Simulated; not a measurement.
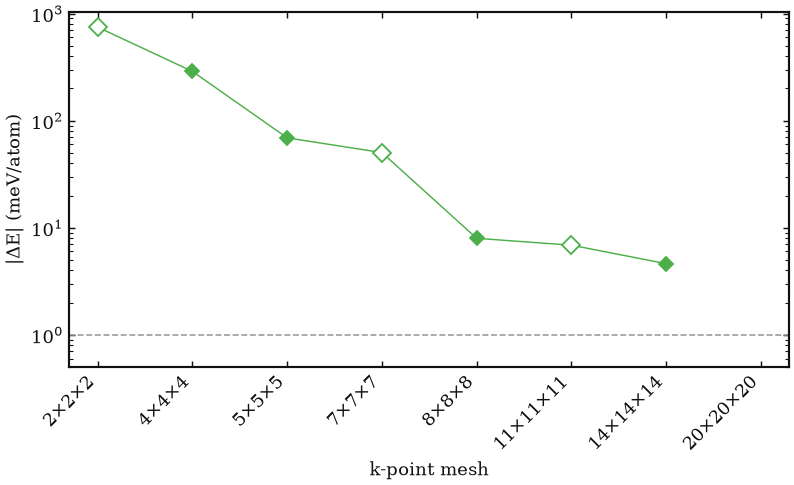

Convergence test: the k-point mesh is varied and all else is held.
System: Al (Fm-3m, 1 atom in the cell).
Method: DFT, r2SCAN, plane waves (500 eV) with PAW, scalar-relativistic; Fermi–Dirac smearing of 0.1 eV.
ΔE is the free energy less its value at the densest setting, 20×20×20.
Dashed lines or grey bands mark the tolerance: 1 meV/atom.
On logarithmic panels, open markers lie below the reference value and filled ones above.

**What is enough for the free energy to 1 meV/atom?**

The free energy at the last setting but one, 14×14×14, is still more than 1 meV/atom from the densest setting's value, so the scan doesn't show it converged. It is off by 750 meV/atom at 2×2×2, 50 meV/atom at 7×7×7 and 4.6 meV/atom at 14×14×14.

Time and hardware: 8 timed runs behind this took 0.41 to 1.6 s of wall time each (median 0.49 s), on 2 threads of Arm Neoverse V2. The hosts were shared, and the program was a development build.
